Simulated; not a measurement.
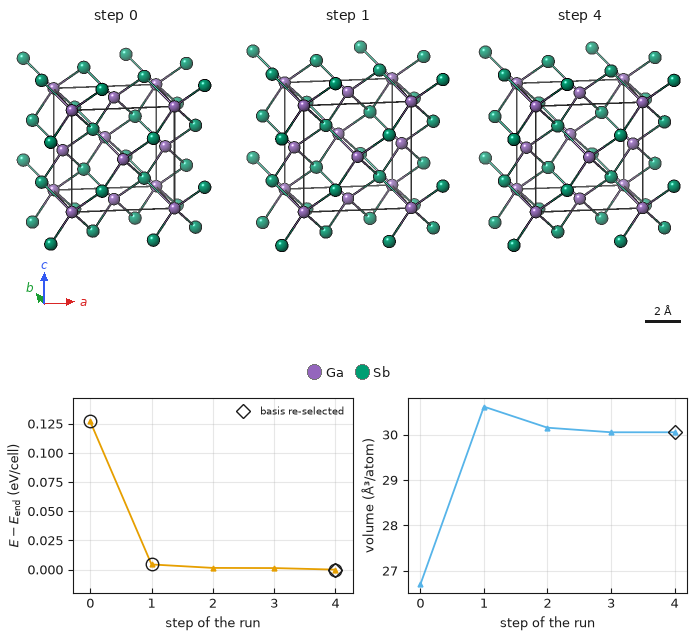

Frames of a relaxation of crystalline GaSb (built on the zincblende type), marked on the history of the run. A ball-and-stick model of the conventional cell (4 times the calculation's cell), seen slightly off an axis. Lengths and directions refer to the drawn axes.

Method: DFT, PBE, plane waves, PAW. Settings: plane-wave cutoff 420 eV; k-point mesh 6 × 6 × 6; occupations fermi dirac; smearing width 0.02 eV; no spin polarisation; cell and atoms relaxed; force threshold 0.005 eV/Å.

Question: Describe the path.

Answer: The atoms keep their places relative to the cell (all moves are under 0.005 Å). The volume changes by +12.6 %, with a = b = c 5.978 → 6.218 Å (+4.0 %). Among the contacts that change: Ga–Sb 2.588 → 2.693 Å. The space group stays F-43m (No. 216). The energy falls by 0.127 eV per cell of the calculation in 3 accepted moves (4 points after the start). All forces vanish by symmetry, so only the cell relaxes. The pressure goes from 6.84 to 0.00 GPa. At 1 point the geometry stayed and the basis and grid were re-selected for the new cell (energy shift of 1.3 meV per cell of the calculation at most each time). Cost: 2.7 s on 4 threads of Arm Neoverse V1, on a shared host, peak memory 0.35 GiB. Energy changes below include the shifts from bases selected anew. From step 0 to 1: volume +14.7 %, energy −0.123 eV per cell of the calculation. From step 1 to 4: volume −1.8 %, energy −4.4 meV per cell of the calculation.
